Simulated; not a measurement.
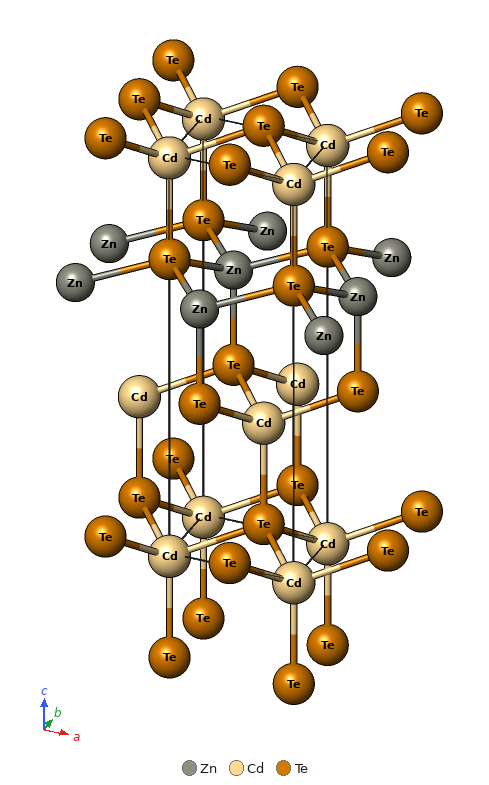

Drawn in the ball-and-stick manner and seen slightly off an axis. The wireframe shows the conventional unit cell. Bonds that leave the box are completed with the atoms at their other ends. Cell: a = 4.57 Å, b = 4.57 Å, c = 11.26 Å, α = 90.00°, β = 90.00°, γ = 120.00°.

The structure comes from a structure type filled with these elements by a generator (whether the compound takes this form wasn't checked). Earlier steps of the study may have refined or changed the cell and positions. It was the input of a calculation with the program.

> In words:

Formula: ZnCd₂Te₃. It is primitive hexagonal, space group P3m1 (No. 156). The cell comprises 1 formula unit: 1 Zn, 2 Cd, 3 Te. Each Zn has four Te in a tetrahedral arrangement at about 2.7 to 2.8 Å. Cd is linked to four Te in a tetrahedral arrangement at about 2.8 Å. Te takes three kinds of site: 1c with four Cd in a tetrahedral arrangement at about 2.8 Å; 1b with three Cd and one Zn in a tetrahedral arrangement (about 2.8 Å to Cd, 2.7 Å to Zn); 1a with three Zn and one Cd in a tetrahedral arrangement (about 2.8 Å to Zn, 2.9 Å to Cd). The bonds build a three-dimensional framework.

Electronic-structure method: DFT PBE, scalar-relativistic, plane waves, PAW. Parameters: an energy cutoff of 420 eV, 12×12×4 k-mesh, Gaussian smearing of 0.02 eV, no spin polarisation.

> Does it come out as a metal, or with a gap?

A semiconductor at this level, with a gap of 0.58 eV, direct.

> Predict the Bader charges.

Zn +0.54 e; Cd +0.51 e; Te -0.52 e.

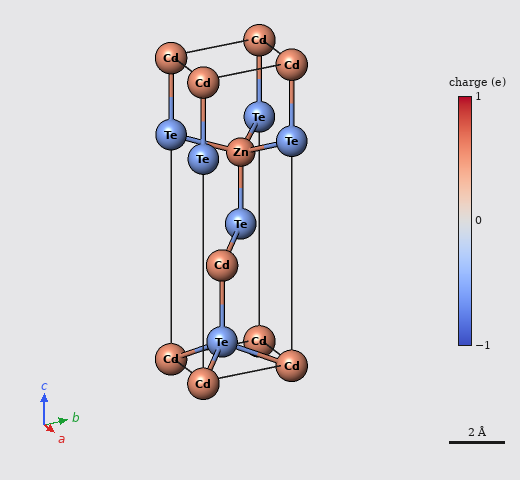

The atoms coloured by those charges. The run's cell of 6 atoms is drawn.

> Can this geometry be taken as optimised?

Yes. All forces vanish to within 0.01 eV/Å. The pressure is 0.0 GPa, close to zero.

Run time: the PBE single point behind this (6 atoms in its input) took 8.4 min of wall time on one thread of Arm Neoverse V2, with a peak memory of 1.6 GiB. Launch command: `dft run input.yaml --threads 1 --pin off --max-ram 2560MiB --backend cpu --events-out ev --progress --plain --runs-dir out`. The host was shared, and the program was a development build.
